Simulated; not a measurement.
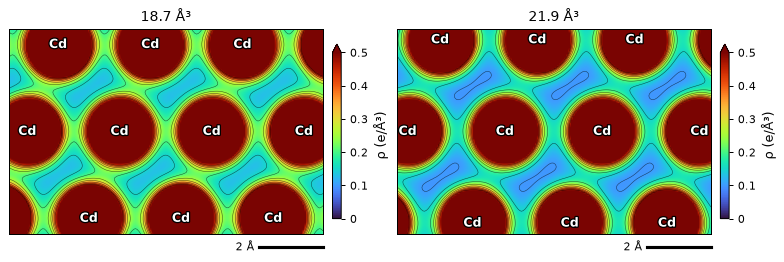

Cd. The valence pseudo-density of cells scaled evenly to different volumes (given per atom above each panel), on the (011̄) plane of each (indices in the axes of the cell below), at one length scale and on one colour scale.

A generated structure, not necessarily the stable one.

Computed with DFT, LDA (PW92), plane waves (420 eV) with PAW, scalar-relativistic.

The density is the valence pseudo-density of a PAW calculation; it isn't the true density close to the nuclei.

The largest cell:

```
Cd
1.0
    -1.76378    1.76378    1.76378
     1.76378   -1.76378    1.76378
     1.76378    1.76378   -1.76378
Cd
1
Direct
  0.00000 0.00000 0.00000
```

| volume (Å³/atom) | Cd–Cd contact in the plane (Å) | ρ at its midpoint (e/Å³) | pressure (GPa) | 
| --- | --- | --- | --- |
| 18.70 | 2.896 | 0.219 | 6.5 | 
| 19.51 | 2.937 | ? | ? | 
| 21.95 | 3.055 | 0.168 | −3.9 | 

Estimate the missing row, and compare with the calculation.

Over the known rows ln ρ falls by 1.67 per Å of Cd–Cd distance (the line through the two), which gives 0.205 e/Å³ at 2.937 Å; the calculation gives 0.204 e/Å³. For the pressure, a straight line in volume between the neighbouring rows gives 3.9 GPa; the calculation gives 2.7, lower because pressure rises ever faster on compression.

Cost: 3 timed runs behind this needed 1.2 to 1.5 s of wall time each, on 2 threads of AMD EPYC 7R13 (Zen 3). The hosts were shared, so the times are rough. The program was a development build.
